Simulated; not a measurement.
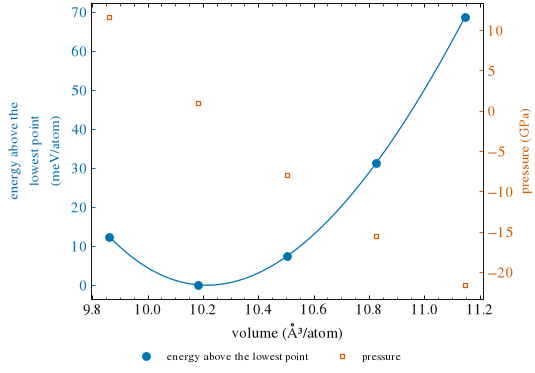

Plotted: energy above the lowest point and pressure against volume for Mn, space group Fm-3m (No. 225) (one of a set of cubic test structures, which need not be the stable phase).

Computed with a development build: equation of state of a cubic crystal from periodic Kohn-Sham density functional theory without spin, third-order Birch-Murnaghan fit to the free energies; pressure corrected for the finite basis. Level: HSE06.

structure type fcc; atoms in cell 1; space group number 225; lattice centring face-centred primitive; k mesh 6×6×6; occupation method Fermi–Dirac; occupation width 0.1 eV; wave cutoff 720 eV; datasets hand-made PAW; density tolerance 1e-10 eV; bands 12; density cutoff ratio 4; search for lower states default; exchange singularity regularized.

Question: How stiff is the solid, and where is its volume at rest?

Answer: A third-order Birch–Murnaghan fit gives V0 = 10.21 Å³/atom, B0 = 307 GPa and B′ = 4.8.

Question: Read off the course of the pressure.

Answer: It falls from 11.7 GPa at volume 9.86 Å³/atom to −21.7 GPa at 11.15 Å³/atom, and changes sign near 10.22 Å³/atom.

Limits of the calculation: coarse k-mesh, values are not converged in k; cubic model structure, not the ambient form; known magnet treated without spin, far from its ground state.
